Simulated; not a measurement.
**Single-point calculation of Cs2SbBr6**

System: Cs2SbBr6 (Fm-3m, 9 atoms in the cell).
Method: DFT, r2SCAN, plane waves, PAW, no spin polarisation.

The structure is a generated one, with these elements put on the sites of a known structure type; it need not be a known phase. Figures and captions count atoms from 1; the log counts them from 0 in places.

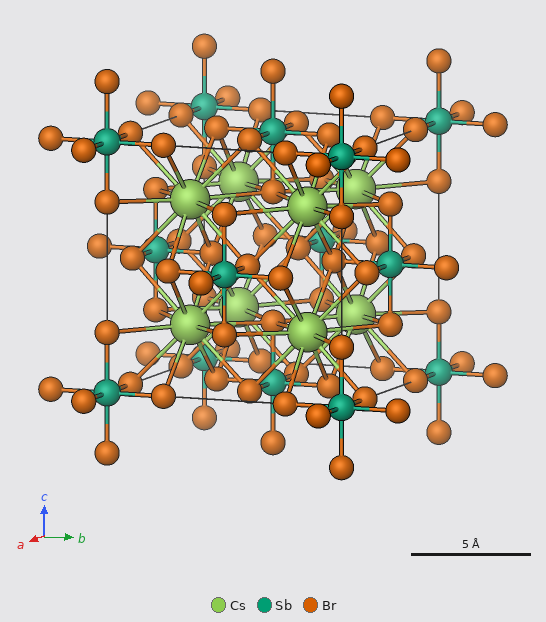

*The input geometry (ball-and-stick view of the cell 4 times as large as that of the calculation, set on its symmetry axes, seen slightly off an axis; bonded neighbours outside the cell are drawn too).*

Input file:
```yaml
crystal:
  lattice:
    - [0.0, 5.349958, 5.349958]
    - [5.349958, 0.0, 5.349958]
    - [5.349958, 5.349958, 0.0]
  atoms:
    - { symbol: Cs, position: [0.25, 0.25, 0.25] }
    - { symbol: Cs, position: [0.75, 0.75, 0.75] }
    - { symbol: Sb, position: [0.0, 0.0, 0.0] }
    - { symbol: Br, position: [0.76, 0.24, 0.24] }
    - { symbol: Br, position: [0.24, 0.76, 0.24] }
    - { symbol: Br, position: [0.24, 0.76, 0.76] }
    - { symbol: Br, position: [0.76, 0.24, 0.76] }
    - { symbol: Br, position: [0.24, 0.24, 0.76] }
    - { symbol: Br, position: [0.76, 0.76, 0.24] }
  symmetry: { tolerance: 0.0003 }
kpoints:
  mp_grid: { grid: [3, 3, 3], shift: [0, 0, 0] }
magnetization:
  spin_polarized: false
scf:
  occupations: { method: fermi_dirac, width: 0.0392 }
hamiltonian:
  pseudopotentials: { kind: paw }
  xc: r2scan
basis:
  ecutwfc: 500
output:
  forces: true
  stress: true
  eigenvalues: true
  write_density: true
  write_potential: true
  elf: true
  volumetric_format: npy
```

Hardware: 1 thread of AMD EPYC (Zen 3), 128 GiB of memory available, shared host.

Launched with:
```bash
dft run input.yaml --threads 1 --pin off --max-ram 2560MiB --backend cpu --events-out ev --progress --plain --runs-dir out
```

What the program printed:
```
Engine: dft, x86_64-unknown-linux-gnu
Pseudopotentials: kind: paw
Pseudopotential: Cs, paw, valence charge 9, recommended cutoff 500 eV (meta_gga), Cs.paw
Pseudopotential: Sb, paw, valence charge 15, recommended cutoff 500 eV (meta_gga), Sb.paw
Pseudopotential: Br, paw, valence charge 7, recommended cutoff 500 eV (meta_gga), Br.paw
Functional definition: r2SCAN
  parameter k0 = 0.174
  parameter k1 = 0.065
  parameter a1 = 4.9479
  exchange = r2scan_x(k0 = k0, k1 = k1, a1 = a1)
  correlation = r2scan_c
Crystal: 9 atoms, lattice volume = 306.254 Å³
Basis set: ecut = 500 eV, 7799 PW (Γ), exchange–correlation on 240×240×240 points (64 copies of the dense FFT grid, shifted against one another)
Bands: 47, of which v1, the nominal top of the filled ones, is band 38 counted from 1 (37 counted from 0)
Symmetry: 48 space group operations
Space group: Fm-3m (ITA 225), of the structure as read, at distance tolerance 2.0e-3 Å
k-points: 4 of 27
Non-local potential: Cs, projectors of the file, l = 0: 3, l = 1: 2, l = 2: 2, l = 3: 2
Non-local potential: Sb, projectors of the file, l = 0: 2, l = 1: 2, l = 2: 2, l = 3: 2
Non-local potential: Br, projectors of the file, l = 0: 2, l = 1: 2, l = 2: 2
PAW form: soft (Blöchl's): semilocal exchange-correlation on the pseudo side does not see the compensation charge
PAW frozen core: Cs, regenerated for the run's functional (the file was generated under x = pbe(κ = 0.804, μ = 0.2195149727645171), c = pbe(β = 0.06672455060314922))
PAW frozen core: Sb, regenerated for the run's functional (the file was generated under x = pbe(κ = 0.804, μ = 0.2195149727645171), c = pbe(β = 0.06672455060314922))
PAW frozen core: Br, regenerated for the run's functional (the file was generated under x = pbe(κ = 0.804, μ = 0.2195149727645171), c = pbe(β = 0.06672455060314922))
PAW one-centre angular grid: Cs, 302 points (default); XC on 160 Gauss nodes
PAW one-centre angular grid: Sb, 590 points (default); XC on 160 Gauss nodes
PAW one-centre angular grid: Br, 302 points (default); XC on 160 Gauss nodes
Initial density: superposition of atomic densities (neutral atoms: chi_scale 0, normalization atom), corrected by the library's trained network
Initial wavefunctions: pseudopotential atomic-orbital guess
Functional: x = r2scan, c = r2scan; τ floored in thin density (d = 2e-4 eV/Å³)
SCF iter   1: F=—  HF=-34639.425280 eV  |F-HF|=—  |Δ(HF+E_count)|=         —  Δρ=3.20e-3  dr2=5.87e-2  dr2_τ=2.63e-2  ethr=1.77e-3  ⟨swp⟩=11.0  Hψ=1109  notcnv=0
preconditioner: auto → LDOS  [insulator: Δε(μ)=0.216 eV  Ē_g=11.470 eV  σ=0.039 eV  W_gap=0.72  n_scr=58 (ndim 8)  ℏωp=16.3 eV  f_vac=0.018  D(μ)=2.49/eV (n_scr^D=14)  ε∞_Penn≈3.0  β→1.0]
SCF iter   2: F=—  HF=-34639.496630 eV  |F-HF|=—  |Δ(HF+E_count)|=   7.13e-2  Δρ=1.94e-3  dr2=1.65e-2  dr2_τ=4.50e-4  ethr=7.83e-5  ⟨swp⟩=3.8  Hψ=430  notcnv=0  defer=10
SCF iter   3: F=—  HF=-34639.490218 eV  |F-HF|=—  |Δ(HF+E_count)|=   6.41e-3  Δρ=1.10e-3  dr2=6.49e-3  dr2_τ=3.26e-5  ethr=2.20e-5  ⟨swp⟩=2.0  Hψ=352  notcnv=0  defer=10
SCF iter   4: F=—  HF=-34639.489326 eV  |F-HF|=—  |Δ(HF+E_count)|=   8.93e-4  Δρ=5.85e-4  dr2=1.37e-3  dr2_τ=1.92e-5  ethr=8.65e-6  ⟨swp⟩=2.0  Hψ=240  notcnv=0  defer=10
SCF iter   5: F=—  HF=-34639.488826 eV  |F-HF|=—  |Δ(HF+E_count)|=   5.00e-4  Δρ=1.44e-4  dr2=1.10e-4  dr2_τ=2.20e-6  ethr=1.83e-6  ⟨swp⟩=2.0  Hψ=329  notcnv=0  defer=10
SCF iter   6: F=—  HF=-34639.488814 eV  |F-HF|=—  |Δ(HF+E_count)|=   1.24e-5  Δρ=2.87e-5  dr2=1.29e-6  dr2_τ=1.58e-7  ethr=1.47e-7  ⟨swp⟩=2.0  Hψ=241  notcnv=0  defer=10
SCF iter   7: F=—  HF=-34639.489009 eV  |F-HF|=—  |Δ(HF+E_count)|=   1.95e-4  Δρ=3.84e-6  dr2=5.01e-8  dr2_τ=9.25e-9  ethr=1.33e-10  ⟨swp⟩=17.8  Hψ=1772  notcnv=0
SCF iter   8: F=-34639.489009 eV  HF=-34639.489009 eV  |F-HF|=6.04e-10  |Δ(HF+E_count)|=   4.16e-9  Δρ=1.17e-6  dr2=3.39e-9  dr2_τ=7.78e-10  ethr=6.68e-11  ⟨swp⟩=7.0  Hψ=1340  notcnv=0
SCF 1 converged in 8 iterations: F = -34639.489009 eV  dr2 = 3.39e-9
  greatest PAW one-centre occupation: 0.995 electrons in one spin orbital (limit 2), on the Sb atom at site 2 (counted from 0), in its partial waves of l = 2
```

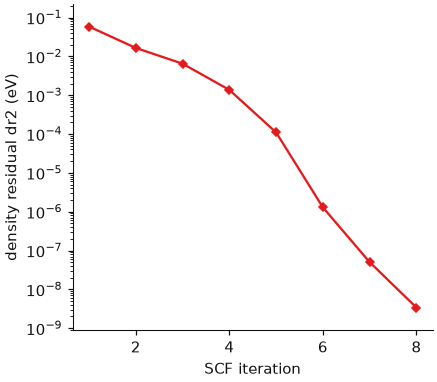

*Convergence of the self-consistent field: density residual dr2 against the SCF iteration.*

The residual falls at every step.

```
SCF converged after 8 iterations
Free energy (F): -34639.489009 eV
Harris-Foulkes:  -34639.489009 eV  (|F-HF|=6.04e-10)
Internal energy: -34639.476446 eV  (E = F + TS)
E sigma→0 (E₀):  -34639.482728 eV
Entropy (-TS):   -0.012562 eV (-1.396 meV/atom)
Fermi energy:    4.813033 eV
--- Per-component energies (eV) ---
  E_band       = -462.749626
  E_kinetic    = 1304.042858
  E_local      = -4360.210922  (includes V_loc(G=0)·N_el)
  E_nonlocal   = 844.855862
  E_hartree    = 1688.588092
  E_xc         = -1961.483998
  E_vxc        = -1070.903424  (∫ρ·V_xc dr)
  E_paw        = -28411.475902  (= ΣΔE_a)
  E_vpaw       = -612.342850  (= ΣTr[D̂ρ^β])
  E_aug_tail   = -0.000001  (compensation charges beyond the density's cutoff)
  E_vtau       = 54.633976  (kinetic-family band-sum trace: ∫τ·v_τ [+ j·A + Jᵃ·Aᵃ] dr)
  E_ewald      = -3743.449069
  E_core_change = -0.343367  (= ΣΔE_core)
  E_smearing   = -0.012562  (= −TS)
  E_closure    = -0.000000  (closes the sum)
  Σ components = -34639.489009   (vs F -34639.489009, Δ=0.00e0)
--- Forces (eV/Å), atoms counted from 1 ---
  atom   1  Cs     0.00000000    -0.00000000    -0.00000000
  atom   2  Cs     0.00000000     0.00000000    -0.00000000
  atom   3  Sb    -0.00000000     0.00000000    -0.00000000
  atom   4  Br     1.28271032    -0.00000000    -0.00000000
  atom   5  Br     0.00000000     1.28271032    -0.00000000
  atom   6  Br    -1.28271032     0.00000000    -0.00000000
  atom   7  Br    -0.00000000    -1.28271032     0.00000000
  atom   8  Br     0.00000000     0.00000000     1.28271032
  atom   9  Br    -0.00000000     0.00000000    -1.28271032
  max |Σ_I F_I| component: 4.44e-16 eV/Å
--- Stress (GPa, compression-positive) ---
        4.072132      -0.000000      -0.000000
        0.000000       4.072132      -0.000000
       -0.000000       0.000000       4.072132
  P = ⅓ Tr σ = 4.0721 GPa (40.721 kbar)
--- Band table (eV) ---
  k-point 0: bands = ["-26.3063", "-26.3063", "-26.2542", "-26.2542", "-26.2542", "-16.9870", "-16.9695", "-11.9342", "-10.9326", "-10.9326", "-10.9326", "-10.5147", "-10.5147", "-5.3273", "-3.6663", "-3.6663", "-3.6663", "-3.5472", "-3.5472", "-3.5472", "-0.8433", "-0.8433", "-0.8433", "1.0581", "1.0581", "1.0581", "2.0635", "2.0635", "2.0735", "2.0735", "2.0735", "2.4363", "2.4363", "2.4363", "2.9148", "2.9148", "2.9148", "3.8593", "8.1403", "8.1403", "8.1403", "8.9045", "9.0155", "9.0155", "9.9514", "9.9514", "9.9514"]
  k-point 1: bands = ["-26.3063", "-26.3063", "-26.2542", "-26.2542", "-26.2542", "-16.9816", "-16.9729", "-11.8938", "-11.0244", "-10.8984", "-10.8984", "-10.5601", "-10.5601", "-5.1982", "-3.5996", "-3.5996", "-3.5347", "-3.5347", "-3.5124", "-3.4531", "-1.1037", "-0.6503", "-0.6503", "0.8831", "1.1285", "1.1285", "1.7010", "1.7010", "1.7054", "1.7973", "1.7973", "2.2260", "2.4134", "2.4134", "2.6808", "2.6808", "2.7202", "4.5546", "7.7737", "8.9119", "8.9119", "9.6765", "9.6765", "9.7802", "10.2615", "10.6469", "10.6469"]
  k-point 2: bands = ["-26.3063", "-26.3063", "-26.2542", "-26.2542", "-26.2542", "-16.9812", "-16.9725", "-11.8819", "-10.9442", "-10.9442", "-10.9404", "-10.6393", "-10.5100", "-5.1547", "-3.5715", "-3.5715", "-3.4994", "-3.4986", "-3.4986", "-3.4590", "-0.8238", "-0.8238", "-0.7378", "0.6908", "1.2371", "1.2371", "1.2950", "1.7278", "1.8816", "1.9357", "1.9357", "2.0551", "2.2428", "2.2428", "2.3745", "2.3745", "2.8973", "4.7742", "8.5739", "8.5739", "8.7921", "9.9540", "10.0842", "10.2472", "10.3161", "10.8115", "11.1143"]
  k-point 3: bands = ["-26.3063", "-26.3063", "-26.2542", "-26.2542", "-26.2542", "-16.9765", "-16.9765", "-11.8656", "-11.0055", "-10.9414", "-10.9054", "-10.6094", "-10.5566", "-5.1121", "-3.5336", "-3.5290", "-3.4966", "-3.4707", "-3.4661", "-3.4617", "-0.9691", "-0.7360", "-0.6311", "0.8082", "0.9615", "1.2339", "1.3500", "1.5537", "1.8162", "1.8219", "1.9163", "1.9242", "2.1701", "2.2793", "2.3316", "2.4539", "2.7041", "4.9885", "8.2638", "8.9008", "9.1347", "10.3393", "10.5227", "10.7347", "10.7483", "11.0212", "11.1651"]
```

File rho_z.tsv:
```
# z_ang	rho[e/angstrom^3]
# format = dft-planar-average/11
# lattice	0.000000000	5.349958000	5.349958000
# lattice	5.349958000	0.000000000	5.349958000
# lattice	5.349958000	5.349958000	0.000000000
# sites	9
# site	55	2.674979000	2.674979000	2.674979000
# site	55	8.024937000	8.024937000	8.024937000
# site	51	0.000000000	0.000000000	0.000000000
# site	35	2.567979840	5.349958000	5.349958000
# site	35	5.349958000	2.567979840	5.349958000
# site	35	8.131936160	5.349958000	5.349958000
# site	35	5.349958000	8.131936160	5.349958000
# site	35	5.349958000	5.349958000	2.567979840
# site	35	5.349958000	5.349958000	8.131936160
0.000000	3.437866e-1
0.126100	3.316620e-1
0.252199	3.007282e-1
0.378299	2.642129e-1
0.504399	2.361813e-1
0.630499	2.254897e-1
0.756598	2.336667e-1
0.882698	2.562831e-1
1.008798	2.856978e-1
1.134897	3.138465e-1
1.260997	3.347506e-1
1.387097	3.461867e-1
1.513197	3.496011e-1
1.639296	3.483258e-1
1.765396	3.454712e-1
1.891496	3.427498e-1
2.017596	3.401771e-1
2.143695	3.359959e-1
2.269795	3.269176e-1
2.395895	3.093638e-1
2.521994	2.815348e-1
2.648094	2.448517e-1
2.774194	2.035273e-1
2.900294	1.626340e-1
3.026393	1.261659e-1
3.152493	9.620487e-2
3.278593	7.317200e-2
3.404692	5.652946e-2
3.530792	4.542378e-2
3.656892	3.909086e-2
3.782992	3.703619e-2
3.909091	3.909086e-2
4.035191	4.542378e-2
4.161291	5.652946e-2
4.287390	7.317200e-2
4.413490	9.620487e-2
4.539590	1.261659e-1
4.665690	1.626340e-1
4.791789	2.035273e-1
4.917889	2.448517e-1
5.043989	2.815348e-1
5.170088	3.093638e-1
5.296188	3.269176e-1
5.422288	3.359959e-1
5.548388	3.401771e-1
5.674487	3.427498e-1
5.800587	3.454712e-1
5.926687	3.483258e-1
6.052787	3.496011e-1
6.178886	3.461867e-1
6.304986	3.347506e-1
6.431086	3.138465e-1
6.557185	2.856978e-1
6.683285	2.562831e-1
6.809385	2.336667e-1
6.935485	2.254897e-1
7.061584	2.361813e-1
7.187684	2.642129e-1
7.313784	3.007282e-1
7.439883	3.316620e-1
```

File v_z.tsv:
```
# z_ang	v_es[eV]	v_tot[eV]
# format = dft-planar-average/11
# xc	r2scan
# density_cutoff_ev	2000
# datasets	Cs=:simpson_from_first_knot:soft:shift=0	Sb=:simpson_from_first_knot:soft:shift=0	Br=:simpson_from_first_knot:soft:shift=0
# lattice	0.000000000	5.349958000	5.349958000
# lattice	5.349958000	0.000000000	5.349958000
# lattice	5.349958000	5.349958000	0.000000000
# sites	9
# site	55	2.674979000	2.674979000	2.674979000
# site	55	8.024937000	8.024937000	8.024937000
# site	51	0.000000000	0.000000000	0.000000000
# site	35	2.567979840	5.349958000	5.349958000
# site	35	5.349958000	2.567979840	5.349958000
# site	35	8.131936160	5.349958000	5.349958000
# site	35	5.349958000	8.131936160	5.349958000
# site	35	5.349958000	5.349958000	2.567979840
# site	35	5.349958000	5.349958000	8.131936160
0.000000	5.432276e0	-1.478606e0
0.126100	5.410426e0	-1.621631e0
0.252199	5.340827e0	-1.983466e0
0.378299	5.207013e0	-2.466094e0
0.504399	4.990144e0	-3.052688e0
0.630499	4.646665e0	-3.798778e0
0.756598	4.058561e0	-4.823563e0
0.882698	3.130010e0	-6.219115e0
1.008798	1.899617e0	-7.928672e0
1.134897	5.245713e-1	-9.768295e0
1.260997	-8.117857e-1	-1.156885e1
1.387097	-1.970074e0	-1.321461e1
1.513197	-2.865452e0	-1.457460e1
1.639296	-3.449478e0	-1.550516e1
1.765396	-3.697604e0	-1.591010e1
1.891496	-3.598784e0	-1.575696e1
2.017596	-3.148516e0	-1.504365e1
2.143695	-2.348813e0	-1.378923e1
2.269795	-1.212944e0	-1.208958e1
2.395895	2.174856e-1	-1.008950e1
2.521994	1.844392e0	-7.892442e0
2.648094	3.499787e0	-5.633165e0
2.774194	4.981637e0	-3.526649e0
2.900294	6.144648e0	-1.727853e0
3.026393	6.980657e0	-2.619896e-1
3.152493	7.592798e0	9.405110e-1
3.278593	8.057388e0	1.941621e0
3.404692	8.377542e0	2.717588e0
3.530792	8.577755e0	3.306922e0
3.656892	8.689466e0	3.768996e0
3.782992	8.725198e0	3.967760e0
3.909091	8.689466e0	3.768996e0
4.035191	8.577755e0	3.306922e0
4.161291	8.377542e0	2.717588e0
4.287390	8.057388e0	1.941621e0
4.413490	7.592798e0	9.405110e-1
4.539590	6.980657e0	-2.619896e-1
4.665690	6.144648e0	-1.727853e0
4.791789	4.981637e0	-3.526649e0
4.917889	3.499787e0	-5.633165e0
5.043989	1.844392e0	-7.892442e0
5.170088	2.174856e-1	-1.008950e1
5.296188	-1.212944e0	-1.208958e1
5.422288	-2.348813e0	-1.378923e1
5.548388	-3.148516e0	-1.504365e1
5.674487	-3.598784e0	-1.575696e1
5.800587	-3.697604e0	-1.591010e1
5.926687	-3.449478e0	-1.550516e1
6.052787	-2.865452e0	-1.457460e1
6.178886	-1.970074e0	-1.321461e1
6.304986	-8.117857e-1	-1.156885e1
6.431086	5.245713e-1	-9.768295e0
6.557185	1.899617e0	-7.928672e0
6.683285	3.130010e0	-6.219115e0
6.809385	4.058561e0	-4.823563e0
6.935485	4.646665e0	-3.798778e0
7.061584	4.990144e0	-3.052688e0
7.187684	5.207013e0	-2.466094e0
7.313784	5.340827e0	-1.983466e0
7.439883	5.410426e0	-1.621631e0
```

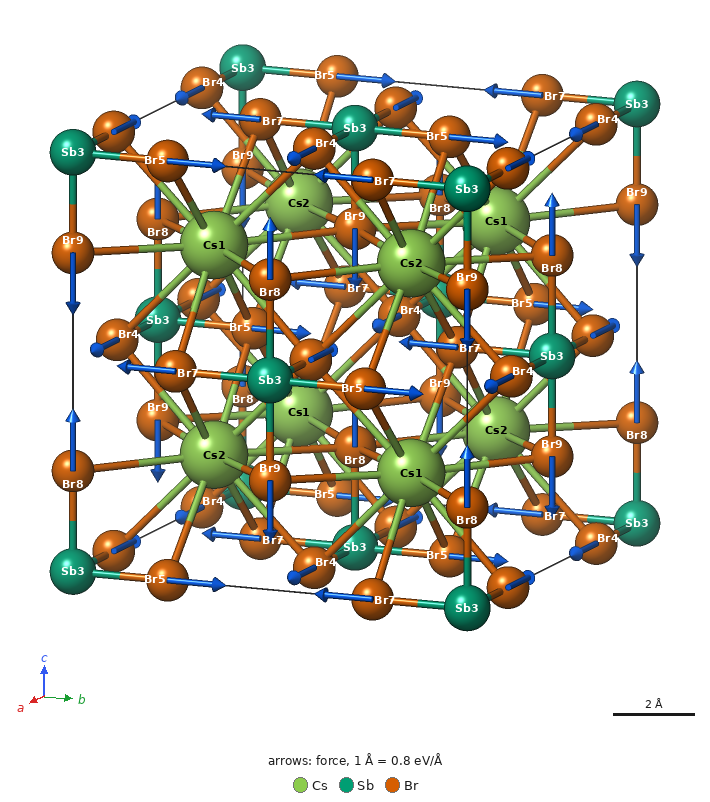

*Forces on the atoms as blue arrows (ball-and-stick view of the cell 4 times as large as that of the calculation, set on its symmetry axes, seen slightly off an axis; atoms are numbered from 1 in the order of the input).*

The largest act on all 6 Br atoms (1.28 eV/Å). The geometry is not a stationary point of this energy.

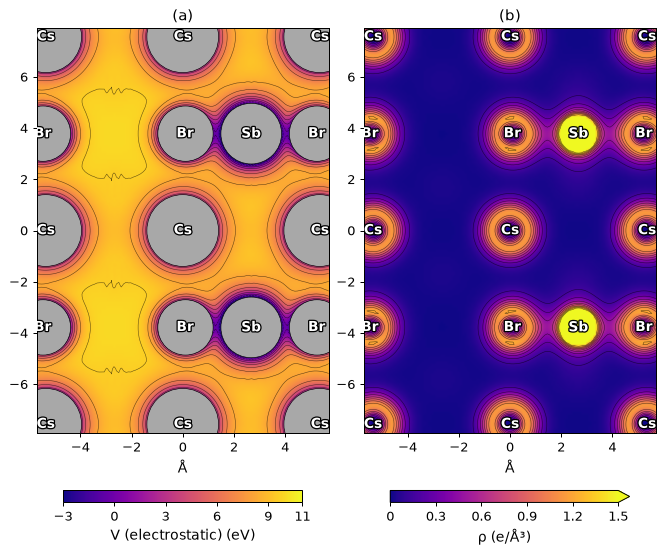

*(a) electrostatic potential (local pseudopotential plus Hartree) felt by an electron; (b) valence charge density (pseudo) on the (101) plane of the conventional cell. Grey discs, where drawn, cover atomic cores.*

The section cuts through Cs, Sb and Br sites. Sb–Br (2.57 Å): ρ at the midpoint is about 0.51 e/Å³. Cs–Br (3.78 Å): ρ at the midpoint is about 0.05 e/Å³. Away from the nuclei the density in this plane falls to 0.006 e/Å³ at its lowest. Outside the cores the potential energy rises away from the atoms and is highest about 2.8 Å from the nearest atoms; outside the discs it spans about 13 eV, and its zero is arbitrary. The fields are those of the smooth PAW valence density.

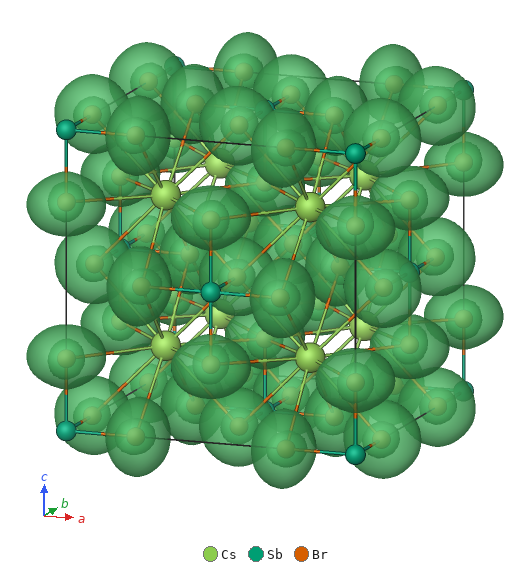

*Isosurface of the ELF at 0.75 (green), seen slightly off an axis. Only the valence region is drawn (cores and ρ < 0.01 e/Å³ removed). Sticks mark near contacts. The outline is the cell set on symmetry axes.*

Profiles from the grid: Sb–Br (2.57 Å): the ELF is about 0.55 at the midpoint. Cs–Br (3.78 Å): the ELF peaks at about 0.90 in the valence shell of Br, 1.0 Å from its nucleus, and drops to about 0.05 between the two atoms (a polar contact without a shared pair, in a metal).

Summary:

| quantity | value |
| --- | --- |
| outcome | converged |
| space group (tolerance 0.01 Å) | Fm-3m (225) |
| electrons treated | 75 |
| free energy | −34639.4890 eV |
| Fermi energy | 4.813 eV |
| pressure | 4.07 GPa |
| largest force (length of the vector) | 1.283 eV/Å |
| wall time | 28 s |
| peak memory | 1.5 GiB |

Remarks:

The cell holds an odd number of electrons but the run has no spin polarisation, so it comes out as a metal.
